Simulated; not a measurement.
```yaml
crystal:
  lattice:
    - [3.74837, 0.00000, 0.00000]
    - [-1.87419, 3.24619, 0.00000]
    - [0.00000, 0.00000, 19.48688]
  atoms:
    - { symbol: Si, position: [0.33333, 0.66667, 0.16667] }
    - { symbol: Si, position: [0.00000, 0.00000, 0.50000] }
    - { symbol: Si, position: [0.66667, 0.33333, 0.83333] }
    - { symbol: Te, position: [0.00000, 0.00000, 0.25050] }
    - { symbol: Te, position: [0.66667, 0.33333, 0.58383] }
    - { symbol: Te, position: [0.33333, 0.66667, 0.91717] }
    - { symbol: Te, position: [0.66667, 0.33333, 0.08283] }
    - { symbol: Te, position: [0.33333, 0.66667, 0.41617] }
    - { symbol: Te, position: [0.00000, 0.00000, 0.74950] }
```

Space group R-3m; a structure generated by program, which may or may not match a known phase; changed on purpose from its base cell (the structure that the rattled cell fell into).

Theory: DFT PBE+D3(BJ), scalar-relativistic, plane waves, PAW.

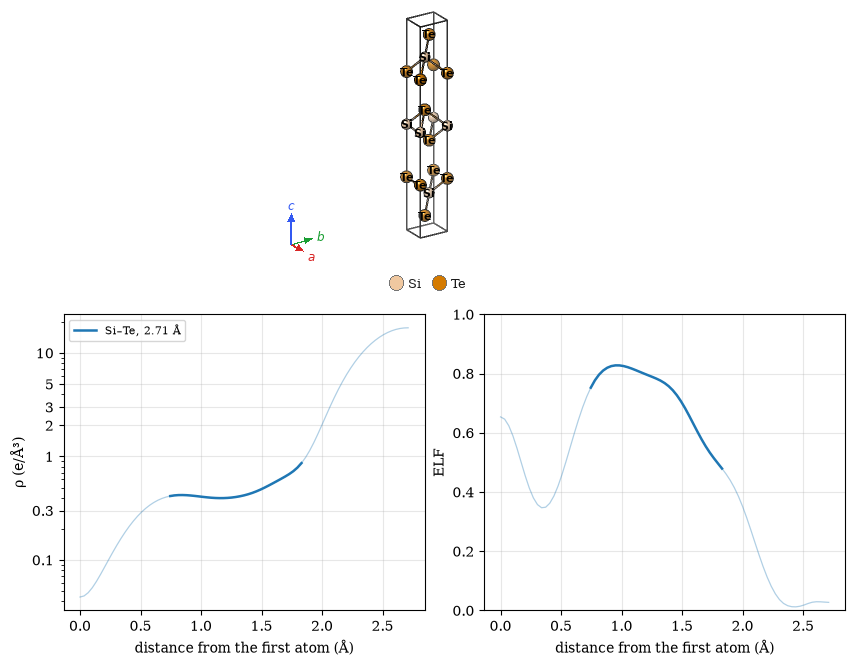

SiTe₂. Valence charge density (pseudo) and electron localisation function along straight lines between neighbouring atoms. Thin, pale parts lie inside the atomic spheres. The structure is drawn too.

The density is the valence pseudo-density of a PAW calculation; it isn't the true density close to the nuclei.

Question: What can be read from the curves?

Answer: Si–Te (2.71 Å): ρ is about 0.42 e/Å³ halfway; the ELF peaks at about 0.85 between the atoms.

The PBE+D3(BJ) cell relaxation behind this (3 atoms in its input) took 19 s of wall time on 4 threads of Intel Xeon 6975P-C (Granite Rapids), with a peak memory of 0.65 GiB. Launch command: `dft run input.yaml --threads 4 --pin off --max-ram 8192MiB --backend cpu --events-out ev --progress --plain --runs-dir out`. The host was shared, and the program was a development build.
